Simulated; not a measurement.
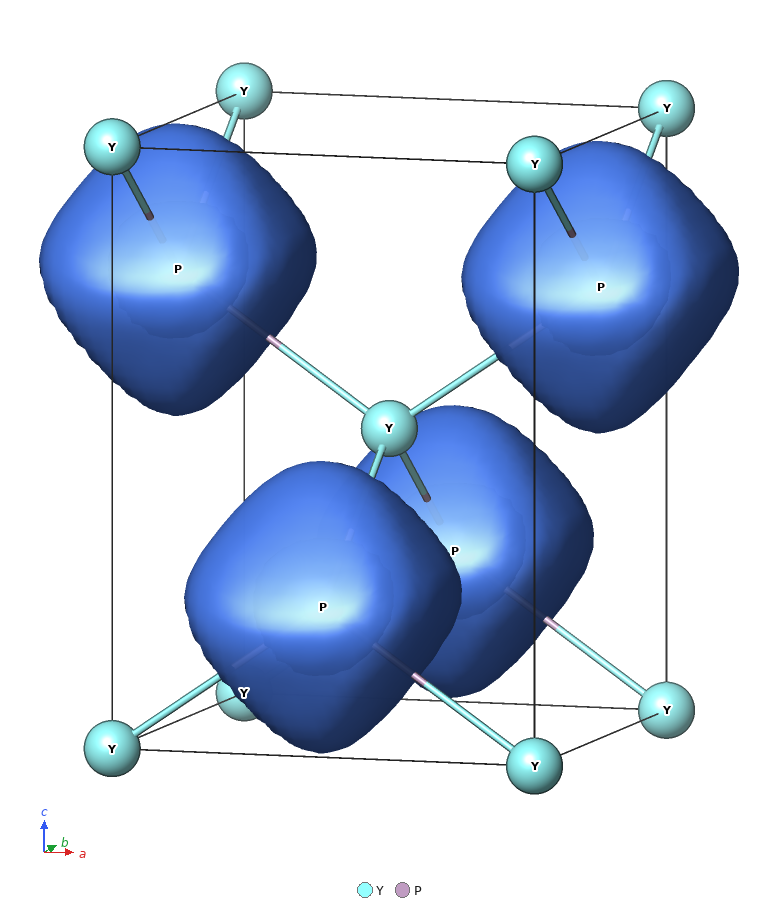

YP. Isosurface of the electron localisation function at 0.75 (blue), seen slightly off an axis. Only the valence region is drawn (cores and ρ < 0.01 e/Å³ removed). Sticks mark near contacts.

Space group I-4m2; started from the zincblende prototype, which need not be the ambient phase; changed on purpose from its base cell (uniaxial x strain -3.0%).

All numbers below come from DFT, PBE, plane waves, PAW.

Core electrons are frozen (PAW), and the valence fields are smoothed inside the atomic spheres.

What do the ELF domains correspond to?

Answer. The surface consists of two regions wrapped around P (the valence shell of each), counted in one cell of 4 atoms. Regions shared between cells count once. Along the contacts the grid gives the following. Y–P (2.70 Å): the ELF peaks at about 0.85 in the valence shell of P, 0.9 Å from its nucleus, and is about 0.40 at the midpoint.

Timing: the PBE single point behind this (2 atoms in its input) took 3.5 s of wall time on 4 threads of Arm Neoverse N1. Launch command: `dft run input.yaml --threads 4 --pin off --max-ram 3686MiB --backend cpu --events-out ev --progress --plain --runs-dir out`. The host was shared, and the program was a development build.
